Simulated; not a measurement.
Consider Ta.

Input file:

```
crystal:
  lattice:
    - [-3.4691838022, 3.4694063648, 1.4238857053]
    - [3.4694063648, -3.4691838022, 1.4238857053]
    - [1.8149396672, 1.8149396672, -1.4234780815]
  atoms:
    - { symbol: Ta, position: [0.9999557298, 4.42702e-05, 1.0] }
    - { symbol: Ta, position: [0.7500442702, 0.2499557298, 0.5] }
hamiltonian:
  xc: pbe
  pseudopotentials:
    kind: paw
    paw:
      Ta: "pseudopotentials/Ta.paw"
basis:
  ecutwfc: 420
  fft_grid_basis: typed
kpoints:
  mp_grid: { grid: [14, 14, 14], shift: [0, 0, 0] }
magnetization:
  spin_polarized: false
scf:
  occupations: { method: fermi_dirac, width: 0.1 }
  lower_state_search: "off"
output:
  stress: true
  write_density: true
  write_potential: true
  elf: true
  volumetric_format: npy
```

Launched as:

```sh
dft run input.yaml --threads 1 --pin off --max-ram 3584MiB --backend cpu --events-out ev --progress --plain --runs-dir out
```

Below, planes, directions and counts refer to the conventional cell (a = 2.85 Å, b = 5.13 Å, c = 9.81 Å, α = 90.00°, β = 90.00°, γ = 90.02°).

Space group Fddd (the run itself found C2/c); set up as Ta, beta-Sn type; a generated structure, not necessarily the stable one; changed on purpose from its base cell (volume × 0.96); computed pressure about 8 GPa in this cell.

Theory: DFT, PBE, plane waves (420 eV) with PAW, scalar-relativistic.

Q: What can the converged valence pseudo-density and electron localisation function tell about the bonding?

A: Ta–Ta (2.85 Å): ρ at the midpoint is about 0.32 e/Å³; the ELF is about 0.35 at the midpoint.

Q: Does the calculation make it a metal, or give it a gap?

A: It is gapless in this calculation (a metal or semimetal).

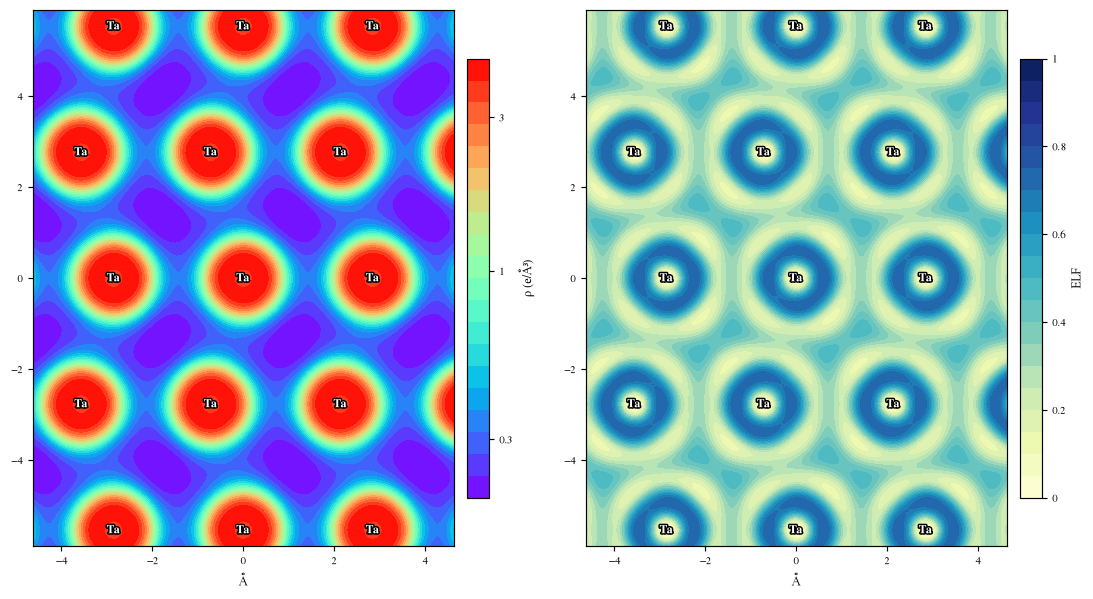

Computed valence pseudo-density and electron localisation function on the (011) plane of the conventional cell, in this order. 

The density is the valence pseudo-density of a PAW calculation; it isn't the true density close to the nuclei.

The PBE equation of state behind this (2 atoms in its input) needed 55 s of wall time on one thread of Intel Xeon Platinum 8259CL (Skylake/Cascade Lake). The host was shared with other jobs. The program was a development build.
